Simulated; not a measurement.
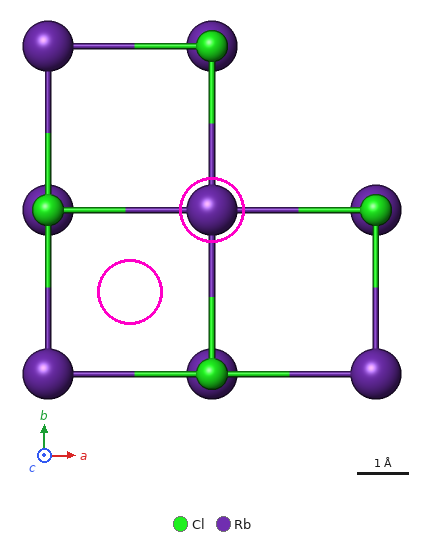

Perfect RbCl. The picture is a ball-and-stick view of the atoms within 5.4 Å of one point, in a slice 5.0 Å thick across the line of sight, seen along the c axis.

Level of theory: DFT, PBEsol, PAW, plane waves. Set-up: plane-wave cutoff 420 eV; k-point mesh 1 × 1 × 1; mesh shifted by (0.25, 0.25, 0.25); no spin polarisation. Fermi-Dirac smearing of 0.01 eV. A uniform background neutralises the charged cell. The axes drawn are those of the host's conventional cell.

A rubidium atom is replaced by chlorine and an extra rubidium atom is put between the host's atoms (an interstitial), the two sites 2.8 Å apart at the ringed places, in charge state +1. The supercell has 64 sites, and the atoms are relaxed at the host's cell.

### Predict the relaxed surroundings of the defect.

In the host the Rb atom has 6 Cl at 3.27 Å; the Cl atom ends with 2 Cl at 2.27 Å. The Rb atom starts at a place that has, in the undisturbed host, about 4 Cl at 2.83 to 2.84 Å, 4 Rb at 2.83 to 2.84 Å around it and ends with 5 Cl at 3.01 to 3.26 Å. Of the host's atoms, a rubidium atom moves furthest from its site, by 0.69 Å. The Cl atom itself moves about 2.30 Å from where it was put, the exact value depending on how a shift of the host is counted. The Rb atom itself moves about 2.29 Å from where it was put, the exact value depending on how a shift of the host is counted.

The relaxed defect, seen from the same direction:

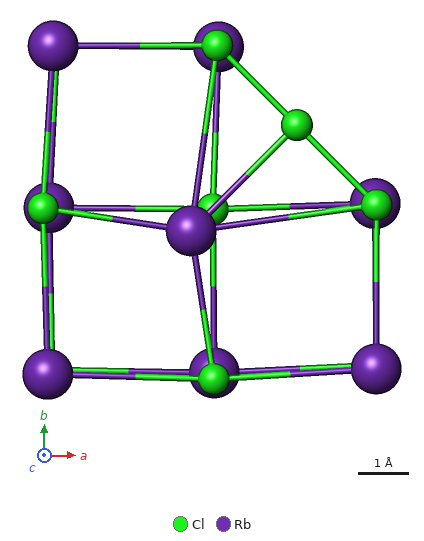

Limits of the set-up: the cell is charged, on a uniform background, and energies carry no finite-size correction.

The PBEsol relaxation behind this (65 atoms in its input) took 39 s of wall time on one NVIDIA GB300 GPU, with 8 threads of Arm Neoverse V2. Launch command: `dft run in.yaml --threads 8 --pin off --max-ram 118750MiB --runs-dir r --events-out ev --progress --plain --backend cuda --devices 0,`. The machine was shared, so the time is rough. The program was a development build.
